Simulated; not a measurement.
A series of calculations on TiTe2

## 1. Relaxation

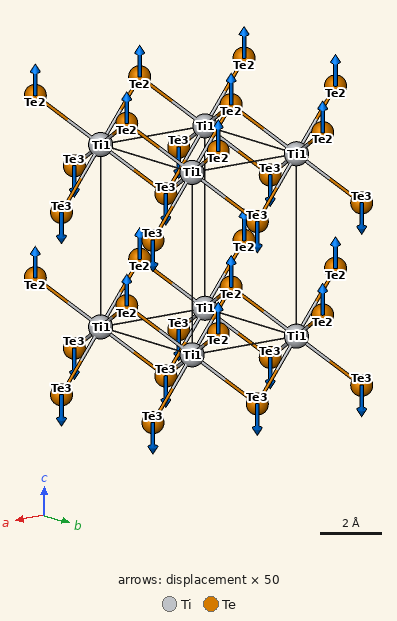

This is a relaxation of solid TiTe$_{2}$ (built on the CdI2 type). The starting structure is drawn; blue arrows show the displacements (the part carried along by the change of the cell is left out), magnified 50 times.

Style: ball-and-stick. Shown: the cell of the calculation, from a free direction.

Case: volume × 0.960.

The calculation used an electronic-structure code, DFT r2SCAN, scalar-relativistic, plane waves, PAW.

Input file:
```yaml
crystal:
  lattice:
    - [3.7744492573, 0.0, 0.0]
    - [-1.8872246287, 3.2687689421, 0.0]
    - [0.0, 0.0, 6.6381688985]
  atoms:
    - { symbol: Ti, position: [0.0, 0.0, 0.0] }
    - { symbol: Te, position: [0.3333333333, 0.6666666667, 0.252836796] }
    - { symbol: Te, position: [0.6666666667, 0.3333333333, 0.747163204] }
basis:
  ecutwfc: 500
  ecutrho_ratio: 4
kpoints:
  mp_grid: { grid: [10, 10, 6] }
hamiltonian:
  xc: r2scan
scf:
  occupations: { method: gaussian, width: 0.05 }
output:
  forces: true
  stress: true
  eigenvalues: true
relax:
  f_tol: 0.01
  max_steps: 40
  cell: { stress_tol: 0.1, fix: [volume] }
```

Command:
```bash
dft run input.yaml --threads 4 --pin off --max-ram 7168MiB --backend cpu --events-out ev --progress --plain --runs-dir out
```

**Which element moves most?**

Tellurium: up to 0.023 Å, against 0.000 Å for titanium.

**What happened in the run?**

Over 1 accepted move (3 points after the start) the energy falls by 4.3 meV per cell of the calculation. The largest force component goes from 0.19 to 0.0079 eV/Å. Pressure: 1.89 GPa at the start and 1.06 GPa at the end. The line search rejected the trial step at point 1 of the run, counted from 0. The SCF was repeated once at an unchanged geometry on a basis and grid sized afresh for the cell, which shifted the energy by less than 0.05 meV per cell of the calculation at most. The largest moves relative to the cell, 0.023 Å, are those of Te2 and Te3. Te2 goes along +c. Ti stays in place. The drawn cell changes at constant volume: a = b 3.774 → 3.787 Å (+0.3 %), c 6.638 → 6.593 Å (−0.7 %). Some distances before and after: Ti1–Te2 2.751 → 2.764 Å. The space group stays P-3m1 (No. 164). The run took 20 s on 4 threads of Arm Neoverse V2 (shared host), peak memory 0.71 GiB.

Limits of the set-up: layers or molecules are held without a dispersion correction, so any spacing between them is unreliable.

## 2. Relaxation

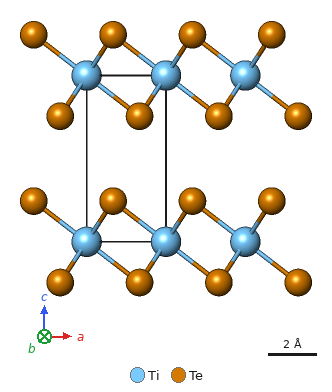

Starting structure of crystalline TiTe2 (built on the CdI2 type). Style: ball-and-stick. Shown: the cell of the calculation, repeated 2 × 1 × 1 with one cell outlined, along the b axis.

Case: volume × 1.040.

All numbers below come from an electronic-structure code, DFT r2SCAN, scalar-relativistic, plane waves, PAW.

The input:
```yaml
crystal:
  lattice:
    - [3.8359714502, 0.0, 0.0]
    - [-1.9179857251, 3.3220487241, 0.0]
    - [0.0, 0.0, 6.9625263927]
  atoms:
    - { symbol: Ti, position: [0.0, 0.0, 0.0] }
    - { symbol: Te, position: [0.3333333333, 0.6666666667, 0.2448125102] }
    - { symbol: Te, position: [0.6666666667, 0.3333333333, 0.7551874898] }
basis:
  ecutwfc: 500
  ecutrho_ratio: 4
kpoints:
  mp_grid: { grid: [10, 10, 6] }
hamiltonian:
  xc: r2scan
scf:
  occupations: { method: gaussian, width: 0.05 }
output:
  forces: true
  stress: true
  eigenvalues: true
  write_density: true
  write_potential: true
  elf: true
  volumetric_format: npy
relax:
  f_tol: 0.01
  max_steps: 40
  cell: { stress_tol: 0.1, fix: [volume] }
```

Launched with:
```bash
dft run input.yaml --threads 4 --pin off --max-ram 7168MiB --backend cpu --events-out ev --progress --plain --runs-dir out
```

Q: Predict the outcome.

A: The largest moves relative to the cell, 0.028 Å, are those of Te2 and Te3. Te2 goes along −c. Ti stays in place. The drawn cell changes at constant volume: a = b 3.836 → 3.817 Å (−0.5 %), c 6.963 → 7.032 Å (+1.0 %). Some distances before and after: Ti1–Te2 2.795 → 2.779 Å. The space group stays P-3m1 (No. 164). After 2 accepted moves (4 points after the start) the energy has fallen by 5.0 meV per cell of the calculation. The largest force component goes from 0.18 to 0.0059 eV/Å. Pressure: −1.25 GPa at the start and −0.35 GPa at the end. The line search rejected the trial step at point 1 of the run, counted from 0. At 1 point the geometry stayed and the basis and grid were re-selected for the new cell (energy shift of less than 0.05 meV per cell of the calculation at most each time).

History of the run:

```
step  E − E(0), meV/atom  largest force component, eV/Å  pressure, GPa                      note
   0                0.00                         0.1760          -1.25                          
   1                1.81                         0.3037           0.72                  rejected
   2               -1.59                         0.0031          -0.45                          
   3               -1.65                         0.0059          -0.35                          
   4               -1.65                         0.0059          -0.35  same geometry, new basis
```

The structure at the end:

```
Ti Te
1.0
     3.81708    0.00000    0.00000
    -1.90854    3.30569    0.00000
     0.00000    0.00000    7.03162
Ti Te
1 2
Direct
  0.00000 0.00000 0.00000
  0.33333 0.66667 0.24081
  0.66667 0.33333 0.75919
```

After the run, drawn alike:

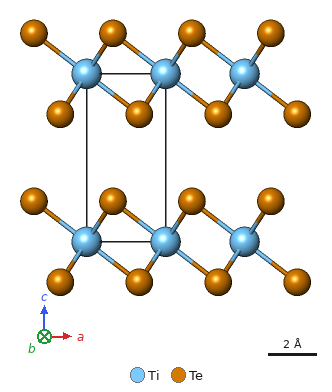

Limits of the set-up: layers or molecules are held without a dispersion correction, so any spacing between them is unreliable.

## 3. A change

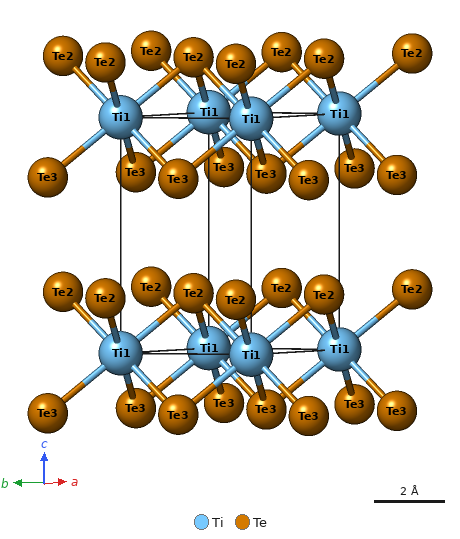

Reference structure: solid TiTe2 (built on the CdI2 type). Style: ball-and-stick. Shown: the cell of the calculation, from a free direction.

Method: DFT r2SCAN, scalar-relativistic, plane waves, PAW. (plane-wave cutoff 500 eV; k-point mesh 10 × 10 × 6; occupations gaussian; smearing width 0.05 eV; no spin polarisation)

Change: The cell is strained by +1.2 % along [1 0 1], −0.3 % roughly along [3 0 −1], −2.1 % roughly along [1 2 0] (volume −1.1 %) and atoms are displaced by up to 0.07 Å (root mean square over those that move 0.06 Å) relative to the cell: Te2 0.07 Å along [−1 3 1], Ti1 0.02 Å along [3 1 −1]. No relaxation follows.

Q: What does the calculation give for the changed structure?

A: Some distances before and after: Te–Ti 2.774 → 2.748 to 2.820 Å. The space group (tolerance 0.01 Å) goes from P-3m1 (No. 164) to P1 (No. 1). The energy rises by 7.5 meV per atom. Pressure: 0.1 GPa before, −0.1 GPa after. The principal stresses (compression positive) are 0.9 GPa roughly along [1 3 −1], −0.1 GPa roughly along [3 1 0], −1.1 GPa along [0 1 1]. The largest force is 0.34 eV/Å, on Te2, along [0 −1 −1]. The forces mostly point back along the displacements (cosine −0.82).

Drawn alike, the variant:

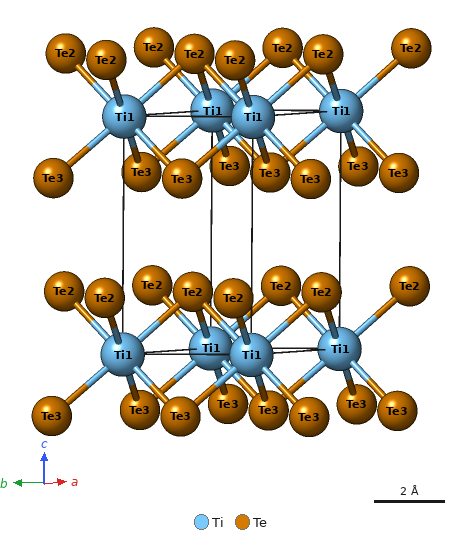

Limits of the set-up: layers or molecules are held without a dispersion correction, so any spacing between them is unreliable.

## 4. Distortion

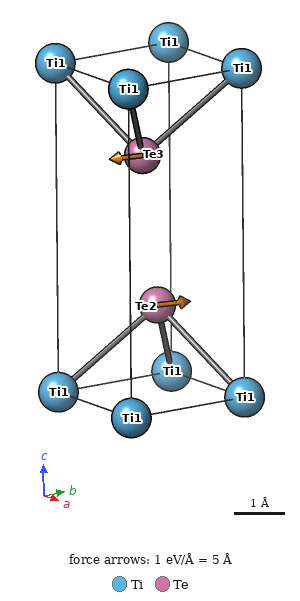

A changed version of solid TiTe₂ (built on the CdI2 type), with the computed forces as orange arrows. Besides, the cell is strained by +1.0 % along [1 2 −1], −1.0 % along [1 2 1], none along the third axis (volume 0.0 %). A ball-and-stick model of the cell of the calculation, seen slightly off an axis.

Theory: DFT r2SCAN, scalar-relativistic, plane waves, PAW. Settings: plane-wave cutoff 500 eV; k-point mesh 10 × 10 × 6; occupations gaussian; smearing width 0.05 eV; no spin polarisation.

Describe the distortion and the response.

Answer. The atoms keep their fractional coordinates. No relaxation follows. Near-neighbour distances before and after: Te–Ti 2.774 → 2.747 to 2.788 Å. The space group (tolerance 0.01 Å) goes from P-3m1 (No. 164) to C2/m (No. 12). Energy change: +1.9 meV per atom. The pressure goes from 0.1 to 0.1 GPa. The principal stresses (compression positive) are 1.4 GPa along [1 2 1], −0.3 GPa along a, −0.8 GPa along [1 2 −1]. The largest forces, 0.15 eV/Å, act on Te2 and Te3; on Te2 it points along [1 2 0].

Limits of the set-up: layers or molecules are held without a dispersion correction, so any spacing between them is unreliable.
